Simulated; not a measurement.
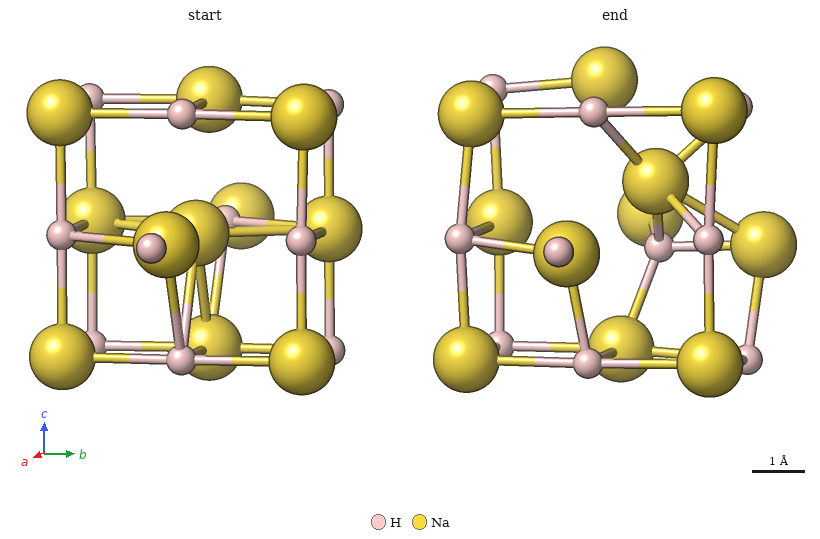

The structure of a defect cell of composition H32Na33 before (left) and after (right) a relaxation, at one scale.

Style: ball-and-stick. Shown: the atoms within 4.2 Å of the atom that moves most (axes of the cell of the calculation (origin shifted)), slightly off an axis.

Theory: DFT, PBEsol, PAW, plane waves. (plane-wave cutoff 420 eV; k-point mesh 1 × 1 × 1; mesh shifted by (0.25, 0.25, 0.25); collinear spin; atoms relaxed in a fixed cell; force threshold 0.03 eV/Å; at most 80 steps)

**Describe what moved and what it gained.**

The atom that moves furthest is a Na atom (1.40 Å roughly along [0 1 1]). Largest moves by element: Na 1.40 Å, H 1.07 Å. The cell doesn't change. Near-neighbour distances that change, for instance: H–Na 3.602 → 2.194 Å, H–Na 2.642 → 3.855 Å, Na–Na 2.629 → 3.667 Å, Na–Na 2.646 → 3.644 Å. New near contacts form: H–Na (2.68 → 2.19 Å), H–Na (2.76 → 2.27 Å), H–Na (3.60 → 2.19 Å). Near contacts open: Na–Na (2.63 → 3.67 Å), Na–Na (2.65 → 3.64 Å). Among the angles between lasting bonds that change: Na–H–Na 177.9° → 123.3°. The energy falls by 6.500 eV per cell of the calculation in 20 geometry steps. The largest force component goes from 12 to 0.013 eV/Å.

Run time: the PBEsol relaxation behind this (65 atoms in its input) took 3.5 min (wall time) on 7 threads of Arm Neoverse V2. The command was `dft run in.yaml --threads 7 --pin off --max-ram 13300MiB --runs-dir r --events-out ev --progress --plain`. The host was shared, so the time is rough. The program was a development build.
